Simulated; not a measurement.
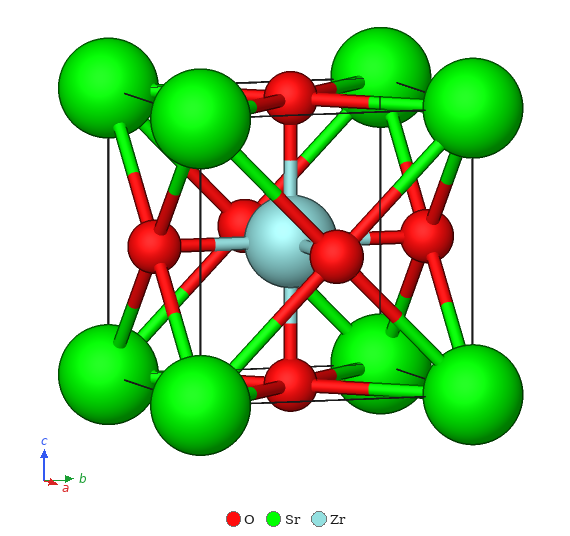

A ball-and-stick rendering, viewed slightly off an axis. The frame is the unit cell; atoms at its boundary are shown with their periodic copies.

SrZrO3, a = 4.148 Å, b = 4.148 Å, c = 4.148 Å, α = 90.00°, β = 90.00°, γ = 90.57°. Strictly the space group is Cmmm (No. 65, within 0.01 Å). It is a distorted form of a primitive cubic structure, space group Pm-3m (No. 221) within 0.25 Å: cubic perovskite. The model was built from a structure type filled with these elements by a generator (whether the compound takes this form wasn't checked). The cell was then strained or its atoms displaced on purpose. The program was used for an electronic-structure calculation on it.

This one geometry was computed with an electronic-structure code (DFT, plane waves, PAW) at three levels of theory: r2SCAN, PBE and HSE06. It was relaxed with r2SCAN and then strained.

**Which level gives the highest pressure at this volume, and what does that say about its equilibrium volume?**

Highest: PBE (2.8 GPa), which points to the largest equilibrium volume. Lowest, with the smallest volume: HSE06 (-1.3 GPa). Levels within 0.5 GPa of each other can't be told apart.

**How does the band gap change with the level of theory?**

PBE: a gap of 3.33 eV, indirect; r2SCAN: a gap of 3.86 eV, indirect; HSE06: a gap of 4.82 eV, indirect.

**Collect the results in a table.**

| level | cutoff (eV) | k-mesh of the run's cell | gap (eV) | pressure (GPa) |
| --- | --- | --- | --- | --- |
| r2SCAN | 500 | 6×6×6 | 3.86 | 0.0 |
| PBE | 420 | 6×6×6 | 3.33 | 2.8 |
| HSE06 | 420 | 4×4×4 | 4.82 | -1.3 |

Gaps are taken on the k-mesh, the band path or extra points of each run.

Wall times with 5 atoms in the input: PBE single point, 4.3 s; r2SCAN single point, 9.5 s; HSE06 single point, 61 s. They ran on 2 threads of Arm Neoverse V1. Launch command: `dft run input.yaml --threads 2 --pin off --max-ram 2211MiB --backend cpu --events-out ev --progress --plain --runs-dir out`. This isn't a like-for-like benchmark. The hosts were shared with other jobs. The program was a development build.
